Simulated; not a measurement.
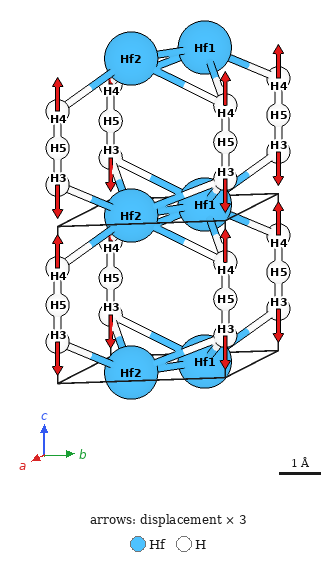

A relaxation of a crystal of Hf₂H₃ (a generated structure, set up in P6/mmm) (coarse preliminary run). The starting structure is drawn; red arrows show the displacements (the part carried along by the change of the cell is left out), 3 times their true length.

Style: ball-and-stick. Shown: the cell of the calculation, repeated 1 × 1 × 2 with one cell outlined, slightly off an axis.

These are results of DFT PBE, scalar-relativistic, plane waves, PAW, not measurements. Settings: plane-wave cutoff 420 eV; k-point mesh 6 × 6 × 4; occupations gaussian; smearing width 0.1 eV; no spin polarisation; cell and atoms relaxed; force threshold 0.04 eV/Å; at most 70 steps.

Which element moves most?

Hydrogen: up to 0.29 Å, against 0.00 Å for hafnium.

What happened in the run?

The largest moves relative to the cell, 0.29 Å, are those of H3 and H4. H4 goes along +c. Hf stays in place. The drawn cell changes as follows: a = b 4.266 → 5.071 Å (+18.9 %), c 3.963 → 2.991 Å (−24.5 %); the volume changes by +6.7 %. Some distances before and after: H3–H4 2.107 → 1.008 Å, Hf1–Hf1 3.963 → 2.991 Å, Hf1–Hf2 2.463 → 2.928 Å, Hf1–H3 2.679 → 2.971 Å. The space group stays P6/mmm (No. 191). The energy falls by 622 meV per atom in 9 accepted moves (12 points after the start). Largest force component: 1.2 eV/Å at the start, 0.0032 eV/Å at the end. Pressure: 14.64 GPa at the start and 0.23 GPa at the end. The line search rejected the trial step at point 6 of the run, counted from 0. The SCF was repeated twice at an unchanged geometry on a basis and grid sized afresh for the cell, which shifted the energy by 10.1 meV per atom at most.

Limits of the set-up: the k-point mesh may be coarse for a cell with partly filled bands.

The PBE cell relaxation behind this (5 atoms in its input) needed 80 s of wall time on one thread of Intel Xeon at 2.5 GHz (Skylake/Cascade Lake), with a peak memory of 0.39 GiB. The command was `dft run input.yaml --threads 1 --pin off --max-ram 2560MiB --backend cpu --events-out ev --progress --plain --runs-dir out`. The host was shared, and the program was a development build.
